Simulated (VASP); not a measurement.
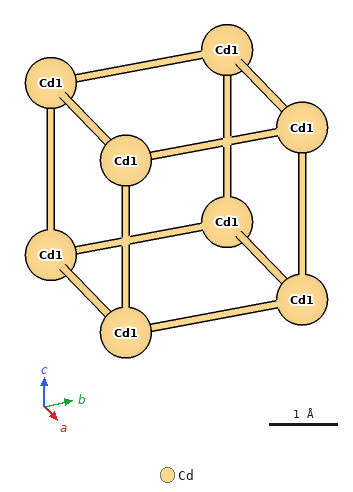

Fig. 1: The input geometry (ball-and-stick view of the cell of the calculation, seen at an oblique angle; atoms are numbered from 1 in the order of the input).

## Geometry relaxation of Cd

Cd (1 atom in the cell), computed with Kohn-Sham DFT of a periodic cell, LDA, VASP PAW LDA potentials, recommended, no spin polarisation (VASP 6.6.1).

The structure was built on a prototype by a generator; it need not be a known phase.

### INCAR
```
SYSTEM = Cd
ALGO = Fast
EDIFF = 1E-7
EDIFFG = -0.01
ENCUT = 600
IBRION = 2
ISIF = 3
ISMEAR = -1
LASPH = .TRUE.
LCHARG = .FALSE.
LREAL = .FALSE.
LWAVE = .FALSE.
NELM = 100
NSW = 80
PREC = Accurate
SIGMA = 0.1
```

### KPOINTS
```
k-points
0
G
  11 11 11
  0 0 0
```

### POSCAR
```
Cd
1.0
    2.8566758760      0.0000000000      0.0000000000
    0.0000000000      2.8566758760      0.0000000000
    0.0000000000      0.0000000000      2.8566758760
Cd
1
Direct
    0.0000000000      0.0000000000      0.0000000000
```

Hardware: 1 thread of AMD EPYC (Zen 5), 450 GiB of memory available, shared host.

Run as:
```bash
cat potpaw_LDA.64/Cd/POTCAR > POTCAR
mpirun -np 1 vasp_std > vasp.out
```

### OSZICAR
```
N       E                     dE             d eps       ncg     rms          rms(c)
DAV:   1     0.764703703771E+02    0.76470E+02   -0.74690E+03  1144   0.131E+03
DAV:   2    -0.115133700712E+00   -0.76586E+02   -0.73074E+02  1144   0.280E+02
DAV:   3    -0.141076138290E+01   -0.12956E+01   -0.12950E+01  1268   0.438E+01
DAV:   4    -0.141263312218E+01   -0.18717E-02   -0.18717E-02  1272   0.157E+00
DAV:   5    -0.141263827011E+01   -0.51479E-05   -0.51479E-05  1270   0.795E-02    0.294E+00
RMM:   6    -0.134958547146E+01    0.63053E-01   -0.12374E-01  1120   0.434E+00    0.232E+00
RMM:   7    -0.134264887578E+01    0.69366E-02   -0.86526E-03  1120   0.775E-01    0.118E+00
RMM:   8    -0.134120958949E+01    0.14393E-02   -0.14620E-03  1120   0.679E-01    0.493E-02
RMM:   9    -0.134121844004E+01   -0.88505E-05   -0.71414E-05  1120   0.104E-01    0.144E-02
RMM:  10    -0.134121963096E+01   -0.11909E-05   -0.24891E-05  1120   0.854E-02    0.130E-02
RMM:  11    -0.134121896949E+01    0.66147E-06   -0.40698E-06  1120   0.264E-02    0.267E-03
RMM:  12    -0.134121897446E+01   -0.49765E-08   -0.91575E-08   719   0.445E-03
   1 F= -.13412190E+01 E0= -.13346169E+01  d E =-.134122E+01
       N       E                     dE             d eps       ncg     rms          rms(c)
DAV:   1    -0.134617661966E+01   -0.49577E-02   -0.98818E-02  1278   0.474E+00    0.516E-01
RMM:   2    -0.134162465257E+01    0.45520E-02   -0.10373E-02  1120   0.143E+00    0.157E-01
RMM:   3    -0.134134665999E+01    0.27799E-03   -0.52286E-04  1120   0.255E-01    0.123E-01
RMM:   4    -0.134129143823E+01    0.55222E-04   -0.40588E-05  1120   0.787E-02    0.581E-03
RMM:   5    -0.134129178820E+01   -0.34997E-06   -0.26346E-06  1120   0.172E-02    0.367E-03
RMM:   6    -0.134129203552E+01   -0.24732E-06   -0.67133E-07  1114   0.121E-02    0.296E-03
RMM:   7    -0.134129199587E+01    0.39652E-07   -0.21181E-07   797   0.553E-03
   2 F= -.13412920E+01 E0= -.13346349E+01  d E =-.730214E-04
```

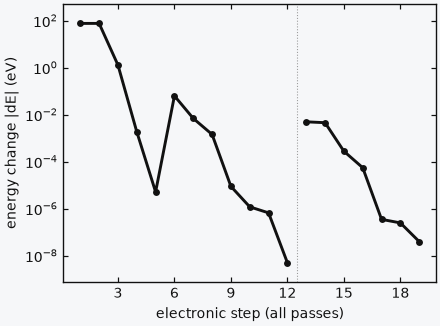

Fig. 2: Convergence of the self-consistent field: energy change |dE| against the electronic step. Each stretch between dotted lines is the SCF of one geometry step of a relaxation. The 2 ionic steps take 7 to 12 electronic steps each. The density is held fixed in the first few steps, and dE rises again when its update begins.

### Parts of OUTCAR
```
SYSTEM = Cd
   EDIFF = 1E-7
   EDIFFG = -0.01
   ENCUT = 600
   IBRION = 2
   ISIF = 3
   ISMEAR = -1
   LASPH = .TRUE.
   LREAL = .FALSE.
   NELM = 100
   NSW = 80
   PREC = Accurate

 ion  position               nearest neighbor table
   1  0.000  0.000  0.000-

  LATTYP: Found a simple cubic cell.
 ALAT       =     2.8566758760

  Lattice vectors:

 A1 = (   2.8566758760,   0.0000000000,   0.0000000000)
 A2 = (   0.0000000000,   2.8566758760,   0.0000000000)
 A3 = (   0.0000000000,   0.0000000000,   2.8566758760)

Analysis of symmetry for initial positions (statically):
=====================================================================
 Subroutine PRICEL returns:
 Original cell was already a primitive cell.

 Routine SETGRP: Setting up the symmetry group for a
 simple cubic supercell.

 Subroutine GETGRP returns: Found 48 space group operations
 (whereof 48 operations were pure point group operations)
 out of a pool of 48 trial point group operations.

The static configuration has the point symmetry O_h .

Analysis of symmetry for dynamics (positions and initial velocities):
=====================================================================
 Subroutine PRICEL returns:
 Original cell was already a primitive cell.

 Routine SETGRP: Setting up the symmetry group for a
 simple cubic supercell.

 Subroutine GETGRP returns: Found 48 space group operations
 (whereof 48 operations were pure point group operations)
 out of a pool of 48 trial point group operations.

The dynamic configuration has the point symmetry O_h .

 Subroutine INISYM returns: Found 48 space group operations
 (whereof 48 operations are pure point group operations),
 and found     1 'primitive' translations

----------------------------------------------------------------------------------------

                                     Primitive cell

  volume of cell :      23.3122

  direct lattice vectors                    reciprocal lattice vectors
     2.856675876  0.000000000  0.000000000     0.350057215  0.000000000  0.000000000
     0.000000000  2.856675876  0.000000000     0.000000000  0.350057215  0.000000000
     0.000000000  0.000000000  2.856675876     0.000000000  0.000000000  0.350057215

  length of vectors
     2.856675876  2.856675876  2.856675876     0.350057215  0.350057215  0.350057215

  position of ions in fractional coordinates (direct lattice)
     0.000000000  0.000000000  0.000000000

  ion indices of the primitive-cell ions
   primitive index   ion index
                 1           1

----------------------------------------------------------------------------------------

 KPOINTS: k-points

Automatic generation of k-mesh.
 Grid dimensions read from file:
 generate k-points for:   11   11   11

 Generating k-lattice:

  Cartesian coordinates                     Fractional coordinates (reciprocal lattice)
     0.031823383  0.000000000  0.000000000     0.090909091  0.000000000  0.000000000
     0.000000000  0.031823383  0.000000000     0.000000000  0.090909091  0.000000000
     0.000000000  0.000000000  0.031823383     0.000000000  0.000000000  0.090909091

  Length of vectors
     0.031823383  0.031823383  0.031823383

  Shift w.r.t. Gamma in fractional coordinates (k-lattice)
     0.000000000  0.000000000  0.000000000

 Subroutine IBZKPT returns following result:
 ===========================================

 Found     56 irreducible k-points:

 Following reciprocal coordinates:
            Coordinates               Weight
  0.000000  0.000000  0.000000      1.000000
  0.090909  0.000000  0.000000      6.000000
  0.181818  0.000000  0.000000      6.000000
  0.272727  0.000000  0.000000      6.000000
  0.363636  0.000000  0.000000      6.000000
  0.454545  0.000000  0.000000      6.000000
  0.090909  0.090909  0.000000     12.000000
  0.181818  0.090909  0.000000     24.000000
  0.272727  0.090909  0.000000     24.000000
  0.363636  0.090909  0.000000     24.000000
  0.454545  0.090909  0.000000     24.000000
  0.181818  0.181818  0.000000     12.000000
  0.272727  0.181818  0.000000     24.000000
  0.363636  0.181818  0.000000     24.000000
  0.454545  0.181818  0.000000     24.000000
  0.272727  0.272727  0.000000     12.000000
  0.363636  0.272727  0.000000     24.000000
  0.454545  0.272727  0.000000     24.000000
  0.363636  0.363636  0.000000     12.000000
  0.454545  0.363636  0.000000     24.000000
  0.454545  0.454545  0.000000     12.000000
  0.090909  0.090909  0.090909      8.000000
  0.181818  0.090909  0.090909     24.000000
  0.272727  0.090909  0.090909     24.000000
 [... further k-points ...]
   k-points           NKPTS =     56   k-points in BZ     NKDIM =     56   number of bands    NBANDS=     10
   number of dos      NEDOS =    301   number of ions     NIONS =      1
   total plane-waves  NPLWV =  13824
   dimension x,y,z NGX =    24 NGY =   24 NGZ =   24
   dimension x,y,z NGXF=    48 NGYF=   48 NGZF=   48
   ions per type =               1
   NGX,Y,Z   is equivalent  to a cutoff of  13.97, 13.97, 13.97 a.u.
   NGXF,Y,Z  is equivalent  to a cutoff of  27.93, 27.93, 27.93 a.u.
 SYSTEM =  Cd
   PREC   = accura    normal or accurate (medium, high low for compatibility)
   ISTART =      0    job   : 0-new  1-cont  2-samecut
   ICHARG =      2    charge: 1-file 2-atom 10-const
   ISPIN  =      1    spin polarized calculation?
   LNONCOLLINEAR =      F non collinear calculations
   LSORBIT =      F    spin-orbit coupling
   LASPH  =      T    aspherical Exc in radial PAW
   ENCUT  =  600.0 eV  44.10 Ry    6.64 a.u.   5.71  5.71  5.71*2*pi/ulx,y,z
   NELM   =    100;   NELMIN=  2; NELMDL= -5     # of ELM steps
   EDIFF  = 0.1E-06   stopping-criterion for ELM
   LREAL  =      F    real-space projection
   EDIFFG = -.1E-01   stopping-criterion for IOM
   NSW    =     80    number of steps for IOM
   IBRION =      2    ionic relax: 0-MD 1-quasi-New 2-CG
   NFREE  =      1    steps in history (QN), initial steepest desc. (CG)
   ISIF   =      3    stress and relaxation
   ISYM   =      2    0-nonsym 1-usesym 2-fastsym
   POTIM  = 0.5000    time-step for ionic-motion
   TEBEG  =    0.0;   TEEND  =   0.0 temperature during run
   PSTRESS=    0.0 pullay stress
   NELECT =      12.0000    total number of electrons
   NUPDOWN=      -1.0000    fix difference up-down
   EMIN   =  10.00;   EMAX   =-10.00  energy-range for DOS
   EFERMI =   0.00;   METHOD = LEGACY
   ISMEAR =    -1;   SIGMA  =   0.10  broadening in eV -4-tet -1-fermi 0-gaus
   EFERMI_NEDOS =   21; number of points for ismear=-14 and -15
   IALGO  =     68    algorithm
   IMIX   =      4    mixing-type and parameters
     AMIX     =   0.40;   BMIX     =  1.00
     AMIX_MAG =   1.60;   BMIX_MAG =  1.00
  volume/ion in A,a.u.               =      23.31       157.32
  Fermi-wavevector in a.u.,A,eV,Ry     =   1.312021  2.479361 23.421074  1.721400
  Thomas-Fermi vector in A             =   2.442443
   LORBIT       =      0    0 simple, 1 ext, 2 COOP (PROOUT), +10 PAW based schemes
   GGA     = CA    functional components
   LHFCALC =     F    Hartree Fock is set to
   AEXX    =    0.0000 exact exchange contribution
   IVDW    =     0    specifies the selected vdW correction
   LEPSILON=     F    determine dielectric tensor
   LRPA    =     F    only Hartree local field effects (RPA)
 conjugate gradient relaxation of ions
 non-spin polarized calculation
 RMM-DIIS sequential band-by-band and
  energy-cutoff  :      600.00
  volume of cell :       23.31
 maximum number of plane-waves:       792
 NGX is ok and might be reduce to    24
   NGX = 11   NGY = 11   NGZ = 11

--------------------------------------- Ionic step        1  -------------------------------------------

 number of electron      12.0000001 magnetization

 Free energy of the ion-electron system (eV)
  ---------------------------------------------------
  ext. energy  EPLUGINS =         0.00000000
  ---------------------------------------------------
  free energy    TOTEN  =        -1.34121897 eV

  energy without entropy =       -1.32801478  energy(sigma->0) =       -1.33461688

------------------------ aborting loop because EDIFF is reached ----------------------------------------

  FORCE on cell =-STRESS in cart. coord.  units (eV):
  Direction    XX          YY          ZZ          XY          YZ          ZX
  --------------------------------------------------------------------------------------
  -------------------------------------------------------------------------------------
  Total        0.0383651      0.0383651      0.0383651      0.0000000     -0.0000000     -0.0000000
  in kB        2.6367192      2.6367192      2.6367192      0.0000000     -0.0000000     -0.0000000
  external PRESSURE =       2.6367192 kB  Pullay stress =       0.0000000 kB

 VOLUME and BASIS-vectors are now :
 -----------------------------------------------------------------------------
  energy-cutoff  :      600.00
  volume of cell :       23.31
      direct lattice vectors                 reciprocal lattice vectors
     2.856675876  0.000000000  0.000000000     0.350057215  0.000000000  0.000000000
     0.000000000  2.856675876  0.000000000     0.000000000  0.350057215  0.000000000
     0.000000000  0.000000000  2.856675876     0.000000000  0.000000000  0.350057215

 POSITION                                       TOTAL-FORCE (eV/Angst)
 -----------------------------------------------------------------------------------
      0.00000      0.00000      0.00000         0.000000      0.000000      0.000000
 -----------------------------------------------------------------------------------
    total drift:                               -0.000000     -0.000000     -0.000000

  FREE ENERGIE OF THE ION-ELECTRON SYSTEM (eV)
  ---------------------------------------------------
  free  energy   TOTEN  =        -1.3412189745 eV

  energy  without entropy=       -1.3280147797  energy(sigma->0) =       -1.33461688

--------------------------------------- Ionic step        2  -------------------------------------------

 number of electron      12.0000000 magnetization

 Free energy of the ion-electron system (eV)
  ---------------------------------------------------
  ext. energy  EPLUGINS =         0.00000000
  ---------------------------------------------------
  free energy    TOTEN  =        -1.34129200 eV

  energy without entropy =       -1.32797782  energy(sigma->0) =       -1.33463491

 E-fermi :   1.9982     XC(G=0): -10.8604     alpha+bet : -6.2975

 val. band max:        1.8923455821   @ k =   0.3636   0.3636   0.3636
 cond. band min:       2.0717846516   @ k =   0.4545   0.2727   0.0909
 fundamental gap:      0.1794390695
 Fermi energy:         1.9982094933

 k-point     1 :       0.0000    0.0000    0.0000
  band No.  band energies     occupation
      1      -7.8957      2.00000
      2      -7.8957      2.00000
      3      -6.3026      2.00000
      4      -6.1373      2.00000
      5      -6.1373      2.00000
      6      -6.1373      2.00000
      7      12.5098      0.00000
      8      12.5098      0.00000
      9      12.5098      0.00000
     10      16.4491      0.00000

 k-point     2 :       0.0909    0.0000    0.0000
  band No.  band energies     occupation
      1      -7.8838      2.00000
      2      -7.8175      2.00000
      3      -6.1814      2.00000
      4      -6.1814      2.00000
      5      -6.1336      2.00000
      6      -6.1325      2.00000
      7      10.7479      0.00000
      8      12.7276      0.00000
      9      12.7276      0.00000
     10      16.4873      0.00000

 k-point     3 :       0.1818    0.0000    0.0000
  band No.  band energies     occupation
      1      -7.8518      2.00000
      2      -7.6299      2.00000
      3      -6.2977      2.00000
      4      -6.2977      2.00000
      5      -6.1237      2.00000
      6      -5.5917      2.00000
      7       7.9858      0.00000
      8      13.3578      0.00000
      9      13.3578      0.00000
     10      16.6012      0.00000

 k-point     4 :       0.2727    0.0000    0.0000
  band No.  band energies     occupation
      1      -7.8095      2.00000
      2      -7.4213      2.00000
      3      -6.4457      2.00000
      4      -6.4457      2.00000
      5      -6.1106      2.00000
      6      -4.6394      2.00000
      7       5.2738      0.00000
      8      14.3336      0.00000
      9      14.3336      0.00000
     10      16.7839      0.00000

 k-point     5 :       0.3636    0.0000    0.0000
  band No.  band energies     occupation
      1      -7.7702      2.00000
      2      -7.2527      2.00000
      3      -6.5778      2.00000
      4      -6.5778      2.00000
      5      -6.0986      2.00000
      6      -3.2849      2.00000
      7       2.7485      0.00110
      8      15.5288      0.00000
      9      15.5288      0.00000
     10      17.0052      0.00000

 [... the levels of 18 k-points are left out ...]

 k-point    24 :       0.2727    0.0909    0.0909
  band No.  band energies     occupation
      1      -7.6812      2.00000
      2      -7.3061      2.00000
      3      -6.5552      2.00000
      4      -6.4957      2.00000
      5      -6.1980      2.00000
      6      -4.2925      2.00000
      7       5.6081      0.00000
      8      12.4406      0.00000
      9      12.6333      0.00000
     10      18.5984      0.00000

 [... further k-points ...]

------------------------ aborting loop because EDIFF is reached ----------------------------------------

  FORCE on cell =-STRESS in cart. coord.  units (eV):
  Direction    XX          YY          ZZ          XY          YZ          ZX
  --------------------------------------------------------------------------------------
  -------------------------------------------------------------------------------------
  Total       -0.0082622     -0.0082622     -0.0082622      0.0000000      0.0000000     -0.0000000
  in kB       -0.5646939     -0.5646939     -0.5646939      0.0000000      0.0000000     -0.0000000
  external PRESSURE =      -0.5646939 kB  Pullay stress =       0.0000000 kB

 VOLUME and BASIS-vectors are now :
 -----------------------------------------------------------------------------
  energy-cutoff  :      600.00
  volume of cell :       23.44
      direct lattice vectors                 reciprocal lattice vectors
     2.861963108  0.000000000 -0.000000000     0.349410514 -0.000000000  0.000000000
     0.000000000  2.861963108  0.000000000    -0.000000000  0.349410514  0.000000000
    -0.000000000 -0.000000000  2.861963108     0.000000000 -0.000000000  0.349410514

 POSITION                                       TOTAL-FORCE (eV/Angst)
 -----------------------------------------------------------------------------------
      0.00000      0.00000      0.00000         0.000000     -0.000000      0.000000
 -----------------------------------------------------------------------------------
    total drift:                               -0.000000      0.000000      0.000000

  FREE ENERGIE OF THE ION-ELECTRON SYSTEM (eV)
  ---------------------------------------------------
  free  energy   TOTEN  =        -1.3412919959 eV

  energy  without entropy=       -1.3279778226  energy(sigma->0) =       -1.33463491

 reached required accuracy - stopping structural energy minimisation
```

### CONTCAR
```
Cd
   1.00000000000000
     2.8619631080012842    0.0000000000000000   -0.0000000000000000
     0.0000000000000000    2.8619631080012842    0.0000000000000000
    -0.0000000000000000   -0.0000000000000000    2.8619631080012842
  Cd
     1
Direct
     0.0000000000000000    0.0000000000000000    0.0000000000000000

  0.00000000E+00  0.00000000E+00  0.00000000E+00
```

### Trajectory as extended XYZ (Å, eV, eV/Å), 2 frames, from step=0 to step=1
```
1
Lattice="2.8567 0.0000 0.0000 0.0000 2.8567 0.0000 0.0000 0.0000 2.8567" Properties=species:S:1:pos:R:3:forces:R:3 step=0 energy=-1.34122
Cd    0.0000    0.0000    0.0000    0.0000   0.0000   0.0000
1
Lattice="2.8620 0.0000 -0.0000 0.0000 2.8620 0.0000 -0.0000 -0.0000 2.8620" Properties=species:S:1:pos:R:3:forces:R:3 step=1 energy=-1.34129
Cd    0.0000    0.0000    0.0000    0.0000   0.0000   0.0000
```

### Key numbers

- outcome: converged
- space group (tolerance 0.01 Å): Pm-3m (221)
- electrons treated: 12
- free energy: −1.3413 eV
- Fermi energy: 1.998 eV
- gap on the k-point mesh: none (metallic)
- pressure: −0.06 GPa
- final volume: 23.44 Å³
- largest force (length of the vector) at the end: under 0.001 eV/Å
- final cell: a = 2.862 Å, b = 2.862 Å, c = 2.862 Å, α = 90.00°, β = 90.00°, γ = 90.00°
- wall time: 9.9 s
- peak memory: 0.11 GiB

### Remarks

Points of doubt noted for this run: lda forms differ.
